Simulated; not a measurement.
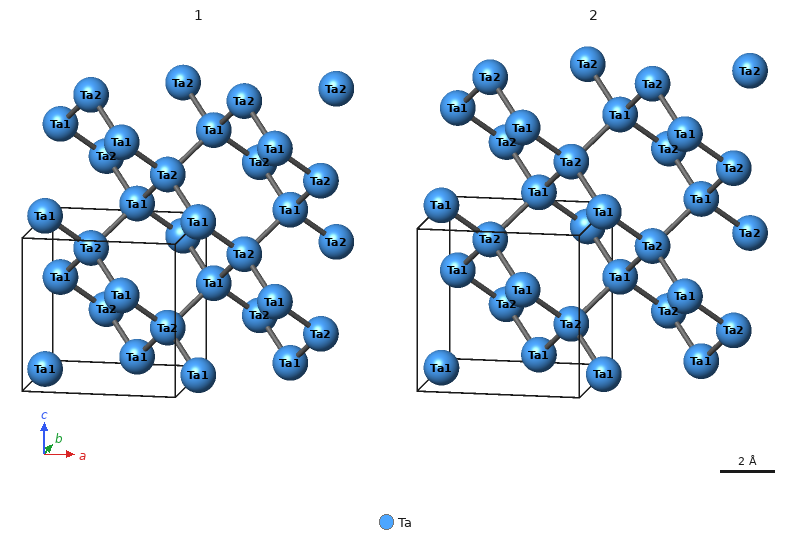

Two geometries of crystalline Ta (a generated structure, set up in Fd-3m), drawn at one scale. One is the start of a relaxation, the other its converged end. The picture is a ball-and-stick view of the conventional cell (4 times the calculation's cell), repeated 2 × 1 × 2 with one cell outlined, seen slightly off an axis. Lengths and directions refer to the drawn axes.

Method: DFT, revPBE, plane waves (420 eV) with PAW, scalar-relativistic. Set-up: plane-wave cutoff 420 eV; k-point mesh 9 × 9 × 9; occupations fermi dirac; smearing width 0.1 eV; no spin polarisation; cell and atoms relaxed; force threshold 0.01 eV/Å; at most 60 steps.

> Which geometry has the lower energy?

Structure 2 is the relaxed one. Phase: diamond. Over 3 accepted moves (4 points after the start) the energy falls by 197 meV per atom. All forces vanish by symmetry, so only the cell relaxes. Pressure: 15.38 GPa at the start and 0.04 GPa at the end. At 1 point the geometry stayed and the basis and grid were re-selected for the new cell (energy shift of 1.9 meV per atom at most each time). No atom moves by more than 0.005 Å relative to the cell. The volume changes by +18.9 %, with a = b = c 5.800 → 6.145 Å (+6.0 %). Some distances before and after: Ta1–Ta2 2.511 → 2.661 Å. The space group stays Fd-3m (No. 227).

Run time: the revPBE relaxation behind this (2 atoms in its input) needed 3.1 s (wall time) on 2 threads of Arm Neoverse V2. The host was shared, so the time is rough. The program was a development build.
